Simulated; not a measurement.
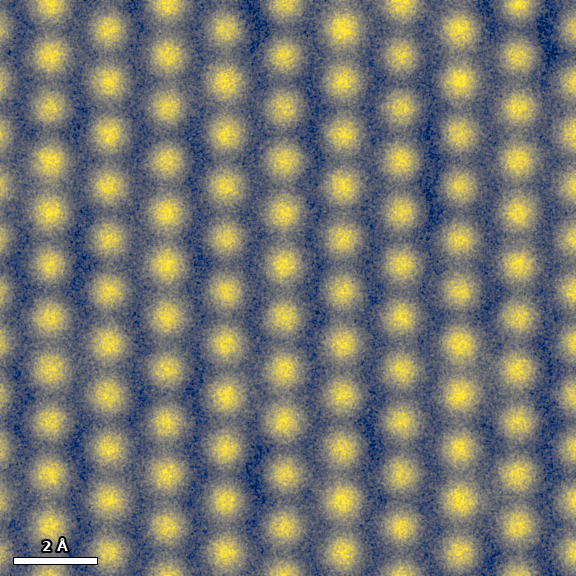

iDPC-like image of Mo (Fd-3m, No. 227) along [210]. Simulated as the projected potential of neutral atoms (B = 0.5 Å²) blurred by a 0.54 Å probe, the thin-sample limit of integrated differential phase contrast. The display is stretched by a gamma of 0.65; percentages refer to the linear signal. Shot noise and the speckle of an amorphous layer were added. Structure used: the geometry relaxed with the program, DFT, PBE, plane waves (420 eV) with PAW, scalar-relativistic; the starting structure was generated, so it need not be a known form of this composition.

**Interpret the image.**

The columns repeat on a centred rectangular net of 1.27 × 2.85 Å (plane group c2mm). All columns are alike (Mo). The shortest distance between visible columns is 1.27 Å in projection. Along the beam the structure repeats every 12.72 Å (by the cell; the image doesn't show it).

Run time: the PBE relaxation behind this (2 atoms in its input) needed 13 s (wall time) on one thread of Intel Xeon Platinum 8259CL (Skylake/Cascade Lake). The host was shared, so the time is rough. The program was a development build.
